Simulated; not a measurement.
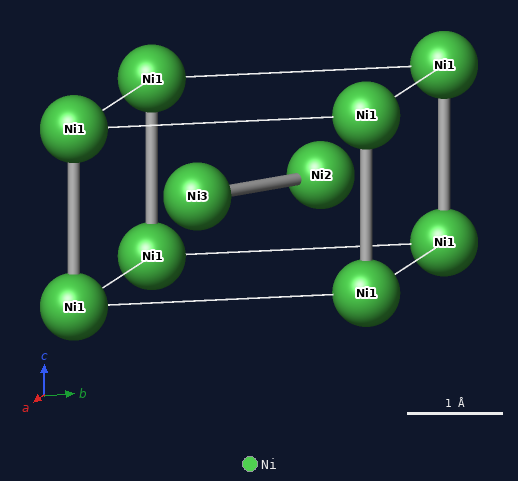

**Figure 1.** The structure (ball-and-stick view of the cell of the calculation, seen slightly off an axis; atoms are numbered from 1 in the order of the input).

# What a change does: single-point calculation on Ni

System: Ni (3 atoms in the cell).
Method of run 1: DFT, PBE, all-electron LAPW, scalar-relativistic, spin-polarised.

Text and figures count atoms from 1; the logs count them from 0 in places.

**Input, run 1**
```yaml
crystal:
  lattice:
    - [3.1872912277, 0.0, 0.0]
    - [-1.5936456139, 2.7602751725, 0.0]
    - [0.0, 0.0, 1.8974338778]
  atoms:
    - { symbol: Ni, position: [0.0, 0.0, 0.0], spin: 1.0 }
    - { symbol: Ni, position: [0.3333333333, 0.6666666667, 0.5], spin: 1.0 }
    - { symbol: Ni, position: [0.6666666667, 0.3333333333, 0.5], spin: 1.0 }
magnetization:
  spin_polarized: true
kpoints:
  mp_grid: { grid: [9, 9, 12] }
scf:
  occupations: { method: fermi_dirac, width: 0.08 }
hamiltonian:
  xc: pbe
  pseudopotentials: { kind: all_electron, lapw: { basis_error: 0.001 } }
output:
  forces: true
  stress: true
  eigenvalues: true
  populations: true
```

Launched with:
```bash
dft run input.yaml --threads 2 --pin off --max-ram 6144MiB --backend cpu --events-out ev --progress --plain --runs-dir out
```

Hardware: 2 threads of AMD EPYC (Zen 3), 64 GiB of memory available, shared host.

**Output, shortened to warnings, some set-up lines, iterations and results (run 1)**
```
WARN: the starting moments were not kept: the SCF closed with an absolute magnetisation of 1.7e-5 μB, where they sum to 3 μB in size (3 sites). That is at most 0.1 of that sum. Measured as dr2_m measures the in/out step, that magnetisation stands 6.1e-11 eV from none, at or under the dr2_threshold of 1.0e-7 eV: it is no larger than a step whose dr2_m would equal this threshold. The system may …
Basis set: ecut = 616.9416047247402 eV, 595 PW (Γ), exchange–correlation at level 2
Symmetry: 24 space group operations
k-points: 84 of 972
Initial density: superposition of atomic densities (chi_scale 0.1, normalization cell)
[...]
SCF iter   1: F=—  HF=-124130.108569 eV  |F-HF|=—  |Δ(HF+E_count)|=         —  Δρ=7.68e-2 (↑7.68e-2 ↓7.34e-2)  dr2=1.84e-2  dr2_m=8.54e-1  M=0.846 μB ∫|m|=0.855 μB  β_m=0.30  …
SCF iter   2: F=—  HF=-124130.105890 eV  |F-HF|=—  |Δ(HF+E_count)|=   2.68e-3  Δρ=5.82e-2 (↑5.82e-2 ↓5.62e-2)  dr2=1.21e-2  dr2_m=4.96e-1  M=0.721 μB ∫|m|=0.735 μB  β_m=0.65  …
SCF iter   3: F=—  HF=-124130.076494 eV  |F-HF|=—  |Δ(HF+E_count)|=   2.94e-2  Δρ=8.48e-3 (↑8.48e-3 ↓3.77e-3)  dr2=2.19e-2  dr2_m=1.37e-3  M=0.243 μB ∫|m|=0.276 μB  β_m=0.50  …
SCF iter   4: F=—  HF=-124130.058414 eV  |F-HF|=—  |Δ(HF+E_count)|=         —  Δρ=4.14e-3 (↑2.11e-3 ↓4.14e-3)  dr2=4.43e-3  dr2_m=8.92e-4  M=0.211 μB ∫|m|=0.242 μB  β_m=0.49  …
SCF iter   5: F=—  HF=-124130.058977 eV  |F-HF|=—  |Δ(HF+E_count)|=   5.63e-4  Δρ=2.34e-3 (↑2.34e-3 ↓1.66e-3)  dr2=6.54e-4  dr2_m=5.13e-4  M=0.167 μB ∫|m|=0.192 μB  β_m=0.61  …
SCF iter   6: F=—  HF=-124130.059685 eV  |F-HF|=—  |Δ(HF+E_count)|=   7.08e-4  Δρ=1.76e-3 (↑1.45e-3 ↓1.76e-3)  dr2=5.22e-4  dr2_m=3.02e-4  M=0.118 μB ∫|m|=0.136 μB  β_m=0.74  …
SCF iter   7: F=—  HF=-124130.060071 eV  |F-HF|=—  |Δ(HF+E_count)|=   3.86e-4  Δρ=3.83e-4 (↑2.27e-4 ↓3.83e-4)  dr2=4.37e-6  dr2_m=1.31e-5  M=0.014 μB ∫|m|=0.017 μB  β_m=0.87  …
SCF iter   8: F=—  HF=-124130.060081 eV  |F-HF|=—  |Δ(HF+E_count)|=   9.83e-6  Δρ=3.22e-5 (↑2.61e-5 ↓3.22e-5)  dr2=5.09e-8  dr2_m=1.01e-7  M=-0.000 μB ∫|m|=0.000 μB  β_m=0.93 …
SCF iter   9: F=—  HF=-124130.060081 eV  |F-HF|=—  |Δ(HF+E_count)|=   3.10e-7  Δρ=7.20e-6 (↑6.52e-6 ↓7.20e-6)  dr2=3.03e-9  dr2_m=6.29e-9  M=-0.000 μB ∫|m|=0.000 μB  β_m=0.94 …
SCF iter  10: F=—  HF=-124130.060081 eV  |F-HF|=—  |Δ(HF+E_count)|=  5.53e-10  Δρ=1.03e-6 (↑7.68e-7 ↓1.03e-6)  dr2=7.90e-11  dr2_m=9.44e-11  M=0.000 μB ∫|m|=0.000 μB  …
SCF iter  11: F=—  HF=-124130.060081 eV  |F-HF|=—  |Δ(HF+E_count)|=  1.89e-10  Δρ=4.40e-7 (↑3.85e-7 ↓4.40e-7)  dr2=8.58e-12  dr2_m=2.30e-11  M=0.000 μB ∫|m|=0.000 μB  …
SCF iter  12: F=-124130.060081 eV  HF=-124130.060081 eV  |F-HF|=8.73e-11  |Δ(HF+E_count)|=  4.37e-11  Δρ=3.14e-7 (↑3.14e-7 ↓2.53e-7)  dr2=4.25e-11  dr2_m=1.94e-12  M=0.000 μB …
SCF 1 converged in 12 iterations: F = -124130.060081 eV  dr2 = 4.25e-11
WARN: the starting moments were not kept: the SCF closed with an absolute magnetisation of 1.7e-5 μB, where they sum to 3 μB in size (3 sites). That is at most 0.1 of that sum. Measured as dr2_m measures the in/out step, that magnetisation stands 6.1e-11 eV from none, at or under the dr2_threshold …
SCF converged after 12 iterations
Magnetization: 0.0000 μB (36.0000 up, 36.0000 down)
Absolute magnetization: 0.0000 μB (∫|ρ↑−ρ↓|)
Spin contamination: 0.0000 ħ² per cell (⟨S²⟩ above its minimum at these occupations)
Per-site moments (μB) at R_I (Å): [(5.858812938797087e-6, 0.9200917104474768), (5.334467225281969e-6, 0.9200917104474768), (5.334467225281969e-6, 0.9200917104474768)]
Free energy (F): -124130.060081 eV
Harris-Foulkes:  -124130.060081 eV  (|F-HF|=8.73e-11)
Internal energy: -124129.980080 eV  (E = F + TS)
E sigma→0 (E₀):  -124130.020081 eV
Entropy (-TS):   -0.080001 eV (-26.667 meV/atom)
Fermi energy:    40.125963 eV
--- Per-component energies (eV) ---
  E_band       = -14138.633812
  E_kinetic    = 126326.009838
  E_xc         = -5227.692299
  E_electrostatic = -245228.297619  (all electrons and nuclei)
  E_smearing   = -0.080001  (= −TS)
  E_closure    = 0.000000  (closes the sum)
  E_atoms      = -124127.267711  (free atoms, spherical and without spin; not in F)
[...]
```

The input of run 2 differs as follows (lines with − go, lines with + come):
```diff
-  pseudopotentials: { kind: all_electron, lapw: { basis_error: 0.001 } }
+  pseudopotentials: { kind: paw }
```

Predict how the results change.

The total energies belong to different models, so their difference says nothing on which is more stable or more accurate. The pressure goes from 671.21 to 670.38 GPa. The SCF takes 16 iterations against 12. The plane waves at Γ go from 595 to 331. On the same kind of shared host run 2 took about 0.1 times as long.

**Output, shortened to warnings, some set-up lines, iterations and results (run 2)**
```
WARN: the starting moments were not kept: the SCF closed with an absolute magnetisation of 2.3e-7 μB, where they sum to 3 μB in size (3 sites). That is at most 0.1 of that sum. Measured as dr2_m measures the in/out step, that magnetisation stands 3.9e-14 eV from none, at or under the dr2_threshold of 1.0e-7 eV: it is no larger than a step whose dr2_m would equal this threshold. The system may …
Basis set: ecut = 420 eV, 331 PW (Γ), exchange–correlation on 48×48×30 points (8 copies of the dense FFT grid, shifted against one another)
Symmetry: 24 space group operations
k-points: 84 of 972
Initial density: superposition of atomic densities (chi_scale 0.1, normalization cell)
[...]
SCF iter   1: F=—  HF=-17470.857582 eV  |F-HF|=—  |Δ(HF+E_count)|=         —  Δρ=1.77e-1 (↑1.77e-1 ↓8.22e-2)  dr2=1.89e0  dr2_m=2.06e0  M=1.057 μB ∫|m|=1.087 μB  β_m=0.30  …
SCF iter   2: F=—  HF=-17482.075414 eV  |F-HF|=—  |Δ(HF+E_count)|=    1.12e1  Δρ=9.95e-2 (↑9.91e-2 ↓9.95e-2)  dr2=1.08e-1  dr2_m=1.42e0  M=0.874 μB ∫|m|=0.896 μB  β_m=0.55  …
SCF iter   3: F=—  HF=-17496.188093 eV  |F-HF|=—  |Δ(HF+E_count)|=    1.41e1  Δρ=6.84e-2 (↑6.53e-2 ↓6.84e-2)  dr2=9.19e-1  dr2_m=3.85e-1  M=0.673 μB ∫|m|=0.701 μB  β_m=0.66  …
SCF iter   4: F=—  HF=-17501.628209 eV  |F-HF|=—  |Δ(HF+E_count)|=    5.44e0  Δρ=1.56e-1 (↑1.38e-1 ↓1.56e-1)  dr2=9.29e0  dr2_m=2.92e-1  M=0.192 μB ∫|m|=0.218 μB  β_m=0.42  …
SCF iter   5: F=—  HF=-17500.608870 eV  |F-HF|=—  |Δ(HF+E_count)|=    1.02e0  Δρ=3.73e-2 (↑2.02e-2 ↓3.73e-2)  dr2=1.60e-1  dr2_m=7.58e-2  M=0.285 μB ∫|m|=0.313 μB  β_m=0.55  …
[... 7 lines ...]
SCF iter  13: F=—  HF=-17500.667222 eV  |F-HF|=—  |Δ(HF+E_count)|=   4.57e-7  Δρ=3.02e-5 (↑1.90e-5 ↓3.02e-5)  dr2=1.52e-8  dr2_m=9.00e-8  M=-0.000 μB ∫|m|=0.000 μB  β_m=0.92  …
SCF iter  14: F=—  HF=-17500.667222 eV  |F-HF|=—  |Δ(HF+E_count)|=   4.29e-8  Δρ=4.64e-6 (↑1.89e-6 ↓4.64e-6)  dr2=2.58e-9  dr2_m=7.55e-10  M=0.000 μB ∫|m|=0.000 μB  β_m=0.79  …
SCF iter  15: F=—  HF=-17500.667222 eV  |F-HF|=—  |Δ(HF+E_count)|=  3.27e-11  Δρ=1.77e-6 (↑1.21e-6 ↓1.77e-6)  dr2=2.52e-10  dr2_m=2.62e-10  M=0.000 μB ∫|m|=0.000 μB  β_m=0.83 …
SCF iter  16: F=-17500.667222 eV  HF=-17500.667222 eV  |F-HF|=3.64e-12  |Δ(HF+E_count)|=  3.46e-10  Δρ=1.33e-7 (↑1.23e-7 ↓1.33e-7)  dr2=8.35e-12  dr2_m=8.93e-14  M=0.000 μB …
SCF 1 converged in 16 iterations: F = -17500.667222 eV  dr2 = 8.35e-12
  Residual-converged pass: ⟨swp⟩=1.6  Hψ=7022  notcnv=0  max |occ|·‖R‖ = 6.6e-6 eV (tolerance 6.7e-6 eV)  dr2=8.35e-12  dr2_m=8.93e-14  dr2_onsite=2.67e-12  max |Δocc| = 2.0e-13
WARN: the starting moments were not kept: the SCF closed with an absolute magnetisation of 2.3e-7 μB, where they sum to 3 μB in size (3 sites). That is at most 0.1 of that sum. Measured as dr2_m measures the in/out step, that magnetisation stands 3.9e-14 eV from none, at or under the dr2_threshold …
SCF converged after 16 iterations
Magnetization: 0.0000 μB (27.0000 up, 27.0000 down)
Absolute magnetization: 0.0000 μB (∫|ρ↑−ρ↓|, with the PAW one-centre terms)
Spin contamination: 0.0000 ħ² per cell (⟨S²⟩ above its minimum at these occupations)
Per-site moments (μB) at R_I (Å): [(-8.197262038541547e-9, 0.7826914745925), (5.745847675401279e-8, 0.7590756724302802), (5.745847655206385e-8, 0.7590756724302802)]
Free energy (F): -17500.667222 eV
Harris-Foulkes:  -17500.667222 eV  (|F-HF|=3.64e-12)
Internal energy: -17500.587930 eV  (E = F + TS)
E sigma→0 (E₀):  -17500.627576 eV
Entropy (-TS):   -0.079292 eV (-26.431 meV/atom)
Fermi energy:    39.906409 eV
--- Per-component energies (eV) ---
  E_band       = 194.472771
  E_kinetic    = 918.240338
  E_local      = -6876.400940  (includes V_loc(G=0)·N_el)
[...]
```

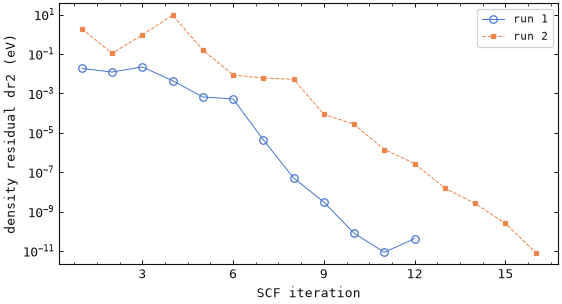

**Figure 2.** Convergence of the two runs: density residual dr2 against the SCF iteration. Run 1 takes 12 iterations in all, and run 2 takes 16.

**The two runs side by side**

| quantity | run 1 | run 2 |
| --- | --- | --- |
| outcome | converged | converged |
| free energy per atom (eV) | −41376.6867 | −5833.5557 |
| energy per atom, smearing taken to zero (eV) | −41376.6734 | −5833.5425 |
| net moment of the cell (μB) | 0.00 | 0.00 |
| absolute moment of the cell (μB) | 0.00 | 0.00 |
| pressure (GPa) | 671.21 | 670.38 |
| largest force (eV/Å) | 0.000 | 0.000 |
| SCF iterations | 12 | 16 |
| irreducible k-points | 84 | 84 |
| plane waves at Γ | 595 | 331 |
| wall time (shared host) | 74 s | 7.8 s |

For both runs: Warnings: starting moments were lost or changed. For run 1: The cell is under a pressure of 671 GPa at this level, so it is not at its volume of zero pressure. For run 2: The cell is under a pressure of 670 GPa at this level, so it is not at its volume of zero pressure.
